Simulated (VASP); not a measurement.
**Run report: Mn2Sn, geometry relaxation (part 4 of 6)**

The same run, continued: Mn2Sn (R-3m, 3 atoms in the cell); Kohn-Sham DFT of a periodic cell, PBE, VASP PAW PBE potentials, recommended, spin-polarised (VASP 6.6.1); cutoff 600 eV, 6×6×6 k-mesh, Gaussian smearing of 0.1 eV, collinear spins. The structure was made by swapping elements on the sites of another compound; it need not be a known phase. It belongs to a series of runs on one base structure; here: cadmium chloride type (R-3m, No. 166).

Geometry of the input (Å; fractional positions):
```
1.6443  0.9494  4.9663
-1.6443  0.9494  4.9663
0.0000  -1.8987  4.9663
Mn 0.7500  0.7500  0.7500
Mn 0.2500  0.2500  0.2500
Sn 0.0000  0.0000  0.0000
```

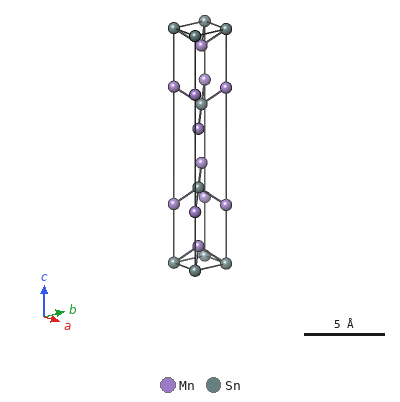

Figure 1. The starting structure (ball-and-stick view of the cell 3 times as large as that of the calculation, set on its symmetry axes, seen slightly off an axis). An atom can appear more than once, as a periodic image.

### Parts of OUTCAR, continued
```
 Gauss-broadening in eV      SIGMA  =   0.10
  energy-cutoff  :      600.00
  volume of cell :       46.52
 maximum number of plane-waves:      1586
   NGX = 21   NGY = 21   NGZ = 21

--------------------------------------- Ionic step        1  -------------------------------------------

 number of electron      40.0000011 magnetization       5.3731864

 Free energy of the ion-electron system (eV)
  ---------------------------------------------------
  ext. energy  EPLUGINS =         0.00000000
  ---------------------------------------------------
  free energy    TOTEN  =       -15.83585852 eV

  energy without entropy =      -15.82246494  energy(sigma->0) =      -15.82916173

------------------------ aborting loop because EDIFF is reached ----------------------------------------

  FORCE on cell =-STRESS in cart. coord.  units (eV):
  Direction    XX          YY          ZZ          XY          YZ          ZX
  --------------------------------------------------------------------------------------
  -------------------------------------------------------------------------------------
  Total       18.1763180     18.1763180     11.8066357      0.0000000      0.0000000     -0.0000000
  in kB      626.0412832    626.0412832    406.6522897      0.0000000      0.0000000     -0.0000000
  external PRESSURE =     552.9116187 kB  Pullay stress =       0.0000000 kB

 VOLUME and BASIS-vectors are now :
 -----------------------------------------------------------------------------
  energy-cutoff  :      600.00
  volume of cell :       46.52
      direct lattice vectors                 reciprocal lattice vectors
     1.644345434  0.949363279  4.966343854     0.304072362  0.175556260  0.067118456
    -1.644345434  0.949363279  4.966343854    -0.304072362  0.175556260  0.067118456
     0.000000000 -1.898726557  4.966343854     0.000000000 -0.351112520  0.067118456

 POSITION                                       TOTAL-FORCE (eV/Angst)
 -----------------------------------------------------------------------------------
      0.00000      0.00000     11.17427         0.000000     -0.000000      6.956681
      0.00000      0.00000      3.72476         0.000000      0.000000     -6.956681
      0.00000      0.00000      0.00000         0.000000      0.000000      0.000000
 -----------------------------------------------------------------------------------
    total drift:                                0.000000      0.000000     -0.000000

  FREE ENERGIE OF THE ION-ELECTRON SYSTEM (eV)
  ---------------------------------------------------
  free  energy   TOTEN  =       -15.8358585243 eV

  energy  without entropy=      -15.8224649386  energy(sigma->0) =      -15.82916173

--------------------------------------- Ionic step        2  -------------------------------------------

 number of electron      40.0000011 magnetization       8.5463882

 E-fermi :   3.4679     XC(G=0):  -8.9640     alpha+bet : -8.3684

 val. band max:        3.4660528219   @ k =   0.5000   0.5000   0.1667
 cond. band min:       3.4691800141   @ k =  -0.3333   0.1667   0.0000
 fundamental gap:      0.0031271922
 Fermi energy:         3.4678596941

 spin component 1

 k-point     1 :       0.0000    0.0000    0.0000
  band No.  band energies     occupation
      1     -46.9959      1.00000
      2     -46.9959      1.00000
      3     -46.9895      1.00000
      4     -46.9895      1.00000
      5     -46.9519      1.00000
      6     -46.9411      1.00000
      7     -17.4871      1.00000
      8     -17.4871      1.00000
      9     -17.4641      1.00000
     10     -17.4641      1.00000
     11     -17.4585      1.00000
     12      -4.4270      1.00000
     13      -0.0793      1.00000
     14       0.3618      1.00000
     15       0.3618      1.00000
     16       0.3925      1.00000
     17       0.3925      1.00000
     18       0.6506      1.00000
     19       0.8832      1.00000
     20       0.8832      1.00000
     21       1.0151      1.00000
     22       1.0151      1.00000
     23       1.3217      1.00000
     24       1.8926      1.00000
     25       6.5761      0.00000
     26       6.5761      0.00000
     27       8.7036      0.00000

 k-point     2 :       0.1667    0.0000    0.0000
  band No.  band energies     occupation
      1     -46.9959      1.00000
      2     -46.9955      1.00000
      3     -46.9901      1.00000
      4     -46.9895      1.00000
      5     -46.9509      1.00000
      6     -46.9419      1.00000
      7     -17.4879      1.00000
      8     -17.4854      1.00000
      9     -17.4649      1.00000
     10     -17.4625      1.00000
     11     -17.4564      1.00000
     12      -4.1678      1.00000
     13       0.0051      1.00000
     14       0.2746      1.00000
     15       0.3671      1.00000
     16       0.3749      1.00000
     17       0.4601      1.00000
     18       0.6662      1.00000
     19       0.8126      1.00000
     20       0.8375      1.00000
     21       0.8773      1.00000
     22       0.9896      1.00000
     23       1.6143      1.00000
     24       2.3711      1.00000
     25       4.6406      0.00000
     26       6.0625      0.00000
     27       7.0424      0.00000

 k-point     3 :       0.3333   -0.0000   -0.0000
  band No.  band energies     occupation
      1     -46.9961      1.00000
      2     -46.9952      1.00000
      3     -46.9912      1.00000
      4     -46.9890      1.00000
      5     -46.9490      1.00000
      6     -46.9430      1.00000
      7     -17.4899      1.00000
      8     -17.4828      1.00000
      9     -17.4669      1.00000
     10     -17.4585      1.00000
     11     -17.4517      1.00000
     12      -3.4970      1.00000
     13       0.1370      1.00000
     14       0.1567      1.00000
     15       0.3738      1.00000
     16       0.4333      1.00000
     17       0.5208      1.00000
     18       0.5847      1.00000
     19       0.7478      1.00000
     20       0.8557      1.00000
     21       0.8578      1.00000
     22       0.9290      1.00000
     23       2.0701      1.00000
     24       2.1452      1.00000
     25       3.7650      0.00001
     26       5.3025      0.00000
     27       5.4302      0.00000

 k-point     4 :       0.5000    0.0000   -0.0000
  band No.  band energies     occupation
      1     -46.9964      1.00000
      2     -46.9951      1.00000
      3     -46.9919      1.00000
      4     -46.9889      1.00000
      5     -46.9474      1.00000
      6     -46.9441      1.00000
      7     -17.4910      1.00000
      8     -17.4821      1.00000
      9     -17.4680      1.00000
     10     -17.4561      1.00000
     11     -17.4493      1.00000
     12      -3.0055      1.00000
     13       0.0589      1.00000
     14       0.1464      1.00000
     15       0.3322      1.00000
     16       0.4259      1.00000
     17       0.4762      1.00000
     18       0.6593      1.00000
     19       0.7852      1.00000
     20       0.8046      1.00000
     21       0.9138      1.00000
     22       1.0550      1.00000
     23       1.1584      1.00000
     24       2.7718      1.00000
     25       3.2113      0.99986
     26       5.2057      0.00000
     27       6.3262      0.00000

 k-point     5 :       0.1667    0.1667    0.0000
  band No.  band energies     occupation
      1     -46.9958      1.00000
      2     -46.9955      1.00000
      3     -46.9901      1.00000
      4     -46.9895      1.00000
      5     -46.9509      1.00000
      6     -46.9418      1.00000
      7     -17.4879      1.00000
      8     -17.4854      1.00000
      9     -17.4649      1.00000
     10     -17.4625      1.00000
     11     -17.4563      1.00000
     12      -4.1475      1.00000
     13      -0.0912      1.00000
     14       0.2905      1.00000
     15       0.3660      1.00000
     16       0.3712      1.00000
     17       0.4880      1.00000
     18       0.6086      1.00000
     19       0.8039      1.00000
     20       0.8308      1.00000
     21       0.8727      1.00000
     22       1.0198      1.00000
     23       1.3810      1.00000
     24       2.8178      1.00000
     25       4.7057      0.00000
     26       5.8617      0.00000
     27       6.8227      0.00000

 [... the levels of 18 k-points are left out ...]

 k-point    24 :      -0.3333    0.5000    0.1667
  band No.  band energies     occupation
      1     -46.9966      1.00000
      2     -46.9947      1.00000
      3     -46.9921      1.00000
      4     -46.9891      1.00000
      5     -46.9476      1.00000
      6     -46.9441      1.00000
      7     -17.4892      1.00000
      8     -17.4834      1.00000
      9     -17.4657      1.00000
     10     -17.4583      1.00000
     11     -17.4498      1.00000
     12      -2.9340      1.00000
     13      -0.1884      1.00000
     14       0.2059      1.00000
     15       0.3165      1.00000
     16       0.4806      1.00000
     17       0.5863      1.00000
     18       0.7302      1.00000
     19       0.8150      1.00000
     20       0.8337      1.00000
     21       0.8474      1.00000
     22       1.0578      1.00000
     23       1.5602      1.00000
     24       1.7622      1.00000
     25       3.1472      1.00000
     26       4.5640      0.00000
     27       6.5651      0.00000

 [... further k-points ...]

 spin component 2

 k-point     1 :       0.0000    0.0000    0.0000
  band No.  band energies     occupation
      1     -42.5934      1.00000
      2     -42.5863      1.00000
      3     -42.5863      1.00000
      4     -42.5802      1.00000
      5     -42.5786      1.00000
      6     -42.5786      1.00000
      7     -17.5162      1.00000
      8     -17.5162      1.00000
      9     -17.4950      1.00000
     10     -17.4950      1.00000
     11     -17.4888      1.00000
     12      -4.4403      1.00000
     13       1.2104      1.00000
     14       3.4706      0.48434
     15       3.4706      0.48427
     16       4.0119      0.00000
     17       4.0126      0.00000
     18       4.4817      0.00000
     19       4.6283      0.00000
     20       4.6283      0.00000
     21       4.7646      0.00000
     22       5.0096      0.00000
     23       5.0096      0.00000
     24       6.9944      0.00000
     25       6.9945      0.00000
     26       9.6847      0.00000
     27      18.2245      0.00000

 k-point     2 :       0.1667    0.0000    0.0000
  band No.  band energies     occupation
      1     -42.5930      1.00000
      2     -42.5871      1.00000
      3     -42.5863      1.00000
      4     -42.5799      1.00000
      5     -42.5785      1.00000
      6     -42.5785      1.00000
      7     -17.5168      1.00000
      8     -17.5139      1.00000
      9     -17.4961      1.00000
     10     -17.4940      1.00000
     11     -17.4867      1.00000
     12      -4.1902      1.00000
     13       1.2361      1.00000
     14       2.0097      1.00000
     15       3.1026      1.00000
     16       3.4470      0.61614
     17       3.9218      0.00000
     18       4.0342      0.00000
     19       4.4802      0.00000
     20       4.6451      0.00000
     21       4.6998      0.00000
     22       4.8511      0.00000
     23       4.9615      0.00000
     24       5.1194      0.00000
     25       5.8642      0.00000
     26       6.7373      0.00000
     27       8.1225      0.00000

 k-point     3 :       0.3333   -0.0000   -0.0000
  band No.  band energies     occupation
      1     -42.5924      1.00000
      2     -42.5892      1.00000
      3     -42.5867      1.00000
      4     -42.5790      1.00000
      5     -42.5782      1.00000
      6     -42.5780      1.00000
      7     -17.5183      1.00000
      8     -17.5104      1.00000
      9     -17.4984      1.00000
     10     -17.4906      1.00000
     11     -17.4819      1.00000
     12      -3.5433      1.00000
     13       1.2313      1.00000
     14       1.8407      1.00000
     15       2.7816      1.00000
     16       3.3492      0.95334
     17       3.6626      0.00294
     18       4.0899      0.00000
     19       4.3749      0.00000
     20       4.5574      0.00000
     21       4.6858      0.00000
     22       4.9034      0.00000
     23       4.9084      0.00000
     24       5.1718      0.00000
     25       5.6520      0.00000
     26       6.4617      0.00000
     27       6.4936      0.00000

 k-point     4 :       0.5000    0.0000   -0.0000
  band No.  band energies     occupation
      1     -42.5916      1.00000
      2     -42.5905      1.00000
      3     -42.5870      1.00000
      4     -42.5789      1.00000
      5     -42.5778      1.00000
      6     -42.5778      1.00000
      7     -17.5193      1.00000
      8     -17.5093      1.00000
      9     -17.4995      1.00000
     10     -17.4884      1.00000
     11     -17.4794      1.00000
     12      -3.0701      1.00000
     13       0.5058      1.00000
     14       2.1970      1.00000
     15       2.8215      1.00000
     16       3.2812      0.99586
     17       3.3813      0.88965
     18       4.1114      0.00000
     19       4.4423      0.00000
     20       4.5577      0.00000
     21       4.6913      0.00000
     22       4.8700      0.00000
     23       4.9125      0.00000
     24       4.9430      0.00000
     25       5.6353      0.00000
     26       6.4185      0.00000
     27       7.0240      0.00000

 k-point     5 :       0.1667    0.1667    0.0000
  band No.  band energies     occupation
      1     -42.5930      1.00000
      2     -42.5871      1.00000
      3     -42.5863      1.00000
      4     -42.5798      1.00000
      5     -42.5786      1.00000
      6     -42.5785      1.00000
      7     -17.5168      1.00000
      8     -17.5139      1.00000
      9     -17.4961      1.00000
     10     -17.4940      1.00000
     11     -17.4866      1.00000
     12      -4.1745      1.00000
     13       0.9058      1.00000
     14       2.3287      1.00000
     15       3.1389      1.00000
     16       3.5158      0.24902
     17       3.9457      0.00000
     18       4.0157      0.00000
     19       4.5233      0.00000
     20       4.5737      0.00000
     21       4.6690      0.00000
     22       4.8799      0.00000
     23       5.0273      0.00000
     24       5.0927      0.00000
     25       5.8178      0.00000
     26       6.5876      0.00000
     27       8.0237      0.00000

 [... the levels of 18 k-points are left out ...]

 k-point    24 :      -0.3333    0.5000    0.1667
  band No.  band energies     occupation
      1     -42.5920      1.00000
      2     -42.5903      1.00000
      3     -42.5873      1.00000
      4     -42.5787      1.00000
      5     -42.5781      1.00000
      6     -42.5779      1.00000
      7     -17.5172      1.00000
      8     -17.5108      1.00000
      9     -17.4975      1.00000
     10     -17.4906      1.00000
     11     -17.4800      1.00000
     12      -3.0212      1.00000
     13       0.8170      1.00000
     14       1.4103      1.00000
     15       2.6216      1.00000
     16       3.2004      0.99992
     17       3.7621      0.00002
     18       4.1089      0.00000
     19       4.4909      0.00000
     20       4.5757      0.00000
     21       4.6892      0.00000
     22       4.9101      0.00000
     23       4.9219      0.00000
     24       5.0323      0.00000
     25       5.1241      0.00000
     26       6.0609      0.00000
     27       7.6449      0.00000

 [... further k-points ...]

------------------------ aborting loop because EDIFF is reached ----------------------------------------

  FORCE on cell =-STRESS in cart. coord.  units (eV):
  Direction    XX          YY          ZZ          XY          YZ          ZX
  --------------------------------------------------------------------------------------
  -------------------------------------------------------------------------------------
  Total       -4.9904403     -4.9904403     -6.1377839      0.0000000      0.0000000     -0.0000000
  in kB      -86.5005402    -86.5005401   -106.3877310      0.0000000      0.0000000     -0.0000000
  external PRESSURE =     -93.1296038 kB  Pullay stress =       0.0000000 kB

 VOLUME and BASIS-vectors are now :
 -----------------------------------------------------------------------------
  energy-cutoff  :      600.00
  volume of cell :       92.43
      direct lattice vectors                 reciprocal lattice vectors
     2.124973255  1.226853881  5.909259593     0.235297079  0.135848832  0.056408646
    -2.124973255  1.226853881  5.909259593    -0.235297079  0.135848832  0.056408646
    -0.000000000 -2.453707762  5.909259593     0.000000000 -0.271697664  0.056408646

 POSITION                                       TOTAL-FORCE (eV/Angst)
 -----------------------------------------------------------------------------------
     -0.00000      0.00000     13.69516         0.000000     -0.000000     -0.251761
     -0.00000      0.00000      4.03262        -0.000000      0.000000      0.251761
     -0.00000      0.00000      0.00000         0.000000      0.000000      0.000000
 -----------------------------------------------------------------------------------
    total drift:                                0.000000      0.000000     -0.000000

  FREE ENERGIE OF THE ION-ELECTRON SYSTEM (eV)
  ---------------------------------------------------
  free  energy   TOTEN  =       -18.3234182727 eV

  energy  without entropy=      -18.3060682581  energy(sigma->0) =      -18.31474327

--------------------------------------- Ionic step        3  -------------------------------------------

 number of electron      40.0000010 magnetization       7.3792461

------------------------ aborting loop because EDIFF is reached ----------------------------------------
```

The PBE cell relaxation behind this (3 atoms in its input) needed 55 min of wall time on one MPI rank of Intel Xeon Platinum 8559C (Emerald Rapids). Launch command: `mpirun -np 1 vasp_std > vasp.out`. The host was shared with other jobs, which can slow a run.
